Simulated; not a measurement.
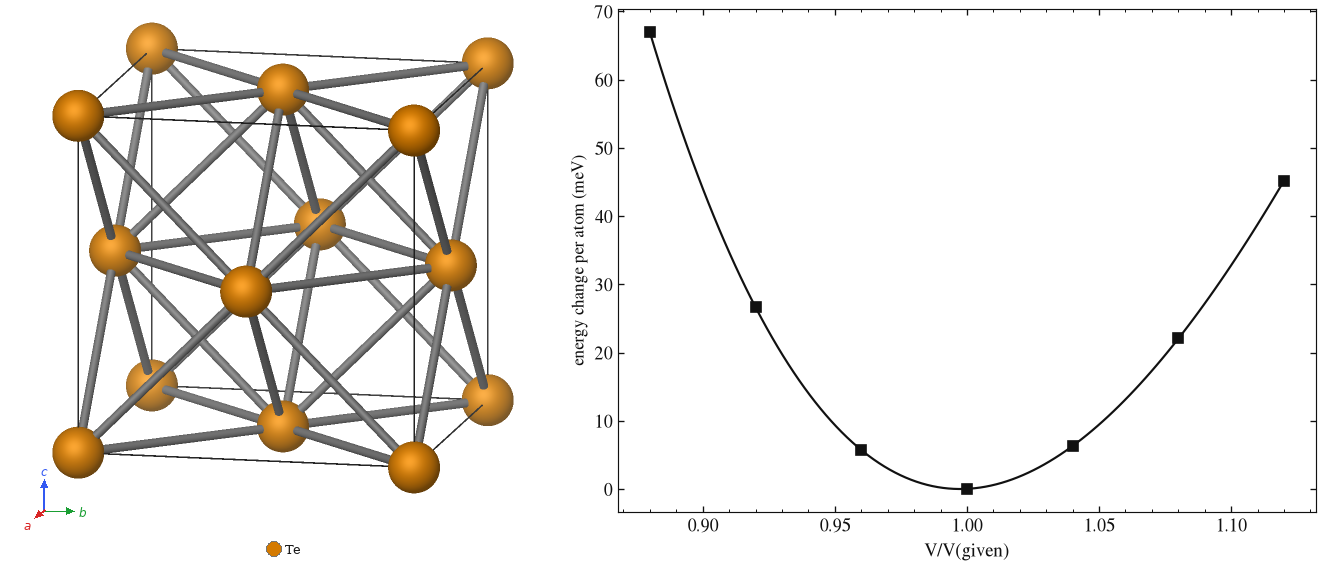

The figure shows the energy change per atom against V/V(given) for Te, space group Fm-3m (No. 225). The conventional cell is drawn beside the plot.

Starting cell:
```
CELL_PARAMETERS angstrom
0.00000 2.52038 2.52038
2.52038 0.00000 2.52038
2.52038 2.52038 0.00000
ATOMIC_POSITIONS crystal
Te 0.00000 0.00000 0.00000
```

How it was computed, with an electronic-structure code: plane-wave DFT, scalar-relativistic PAW made under PBE with cores redone for the functional, no dispersion; the given relaxed cell is scaled uniformly, energy at zero smearing counts from the unscaled cell, pressure at the given Fermi-Dirac smearing is positive in compression. Level: BLYP, no spin polarisation.

wave cutoff 420 eV; smearing width 0.1 eV; k mesh 12×12×12.

V(given) is 32.02 Å³/atom.

This calculation gives: equilibrium volume 31.94 Å³/atom and bulk modulus 37.8 GPa.

Now the level changes from BLYP to revPBE, each curve being scaled from that level's own relaxed cell. The second calculation uses k mesh 13×13×13. What happens?

The equilibrium volume falls from 31.94 to 28.74 Å³/atom (−10 %) and the bulk modulus rises from 37.8 to 49.3 GPa (+30 %).

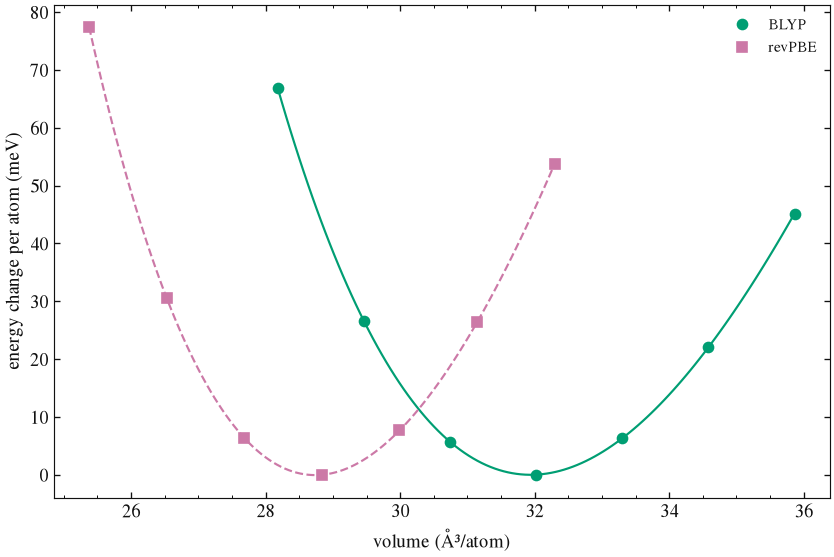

The two results together.

V0 and the bulk modulus come from third-order Birch–Murnaghan fits.

Wall times: revPBE equation of state (7 runs), 0.5 to 0.72 s each on 2 threads of Intel Xeon 6975P-C (Granite Rapids); BLYP equation of state (7 runs), 0.48 to 0.74 s each on 2 threads of AMD EPYC 9R45 (Zen 5). This isn't a like-for-like benchmark. The hosts were shared with other jobs. The program was a development build.
